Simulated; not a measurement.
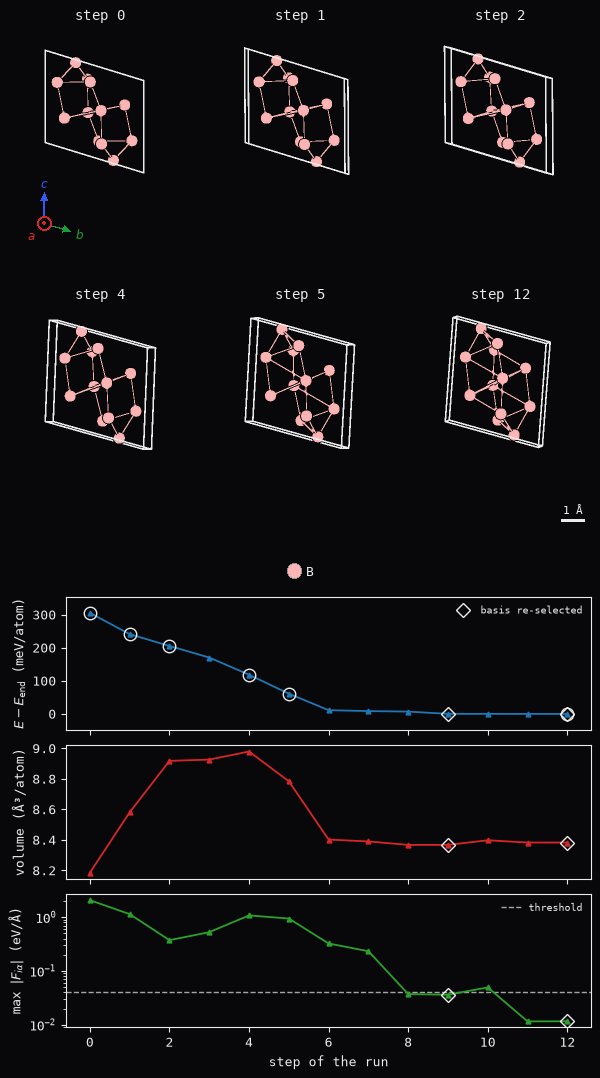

Frames of a relaxation of solid B (a generated structure, set up in C2/c) (coarse preliminary run), marked on the history of the run. A ball-and-stick model of the cell of the calculation, seen along the a axis.

These are results of DFT PBE, scalar-relativistic, plane waves, PAW, not measurements. (plane-wave cutoff 420 eV; k-point mesh 4 × 4 × 4; occupations gaussian; smearing width 0.1 eV; no spin polarisation; cell and atoms relaxed; force threshold 0.04 eV/Å; at most 70 steps)

Describe the path.

Over 10 accepted moves (12 points after the start) the energy falls by 306 meV per atom. The largest force component goes from 2.1 to 0.012 eV/Å. Pressure: 11.46 GPa at the start and −0.03 GPa at the end. At 2 points the geometry stayed and the basis and grid were re-selected for the new cell (energy shift of 6.8 meV per atom at most each time). The largest moves relative to the cell, 0.24 Å, are those of B atoms. Cell: a = b 5.252 → 4.850 Å (−7.7 %), c 4.251 → 4.772 Å (+12.2 %), α 100.2° → 96.8°, β 100.2° → 96.8°, γ 117.1° → 113.4°. Volume +2.4 %. Among the contacts that change: B–B 2.341 → 2.821 Å, B–B 2.379 → 1.905 Å, B–B 2.369 → 1.944 Å, B–B 1.752 → 1.929 Å. Bond angles that change, for instance: B–B–B 132.3° → 106.2°, B–B–B 115.3° → 141.3°, B–B–B 111.1° → 136.9°. The space group stays C2/c (No. 15). Energy changes below include the shifts from bases selected anew. From step 0 to 1: B atoms move most (0.05 Å), volume +4.8 %, energy −64.2 meV per atom. From step 1 to 2: B atoms move most (0.06 Å), volume +3.9 %, energy −35.9 meV per atom. From step 2 to 4: B atoms move most (0.12 Å), volume +0.7 %, energy −87.0 meV per atom. From step 4 to 5: B atoms move most (0.05 Å), volume −2.2 %, energy −57.3 meV per atom. From step 5 to 12: B atoms move most (0.10 Å), volume −4.6 %, energy −61.2 meV per atom.

```
step  E − E(0), meV/atom  largest force component, eV/Å  pressure, GPa  volume, Å³/atom                      note
   0                0.00                         2.0704          11.46            8.185                          
   1              -64.22                         1.1413           5.41            8.582                          
   2             -100.10                         0.3736           0.31            8.918                          
   3             -134.99                         0.5268          -0.71            8.927                          
   4             -187.11                         1.0792          -4.67            8.980                          
   5             -244.38                         0.9438          -4.58            8.784                          
   6             -294.32                         0.3244           0.20            8.403                          
   7             -297.00                         0.2331          -0.56            8.390                          
   8             -298.51                         0.0372          -0.14            8.368                          
   9             -305.35                         0.0362           0.52            8.368  same geometry, new basis
  10             -305.41                         0.0495          -0.53            8.398                          
  11             -305.54                         0.0115          -0.03            8.383                          
  12             -305.57                         0.0116          -0.03            8.383  same geometry, new basis
```

Cost: the PBE cell relaxation behind this (12 atoms in its input) took 53 s of wall time on one thread of Arm Neoverse V2, with a peak memory of 0.35 GiB. Launch command: `dft run input.yaml --threads 1 --pin off --max-ram 2560MiB --backend cpu --events-out ev --progress --plain --runs-dir out`. The host was shared, so the time is rough. The program was a development build.
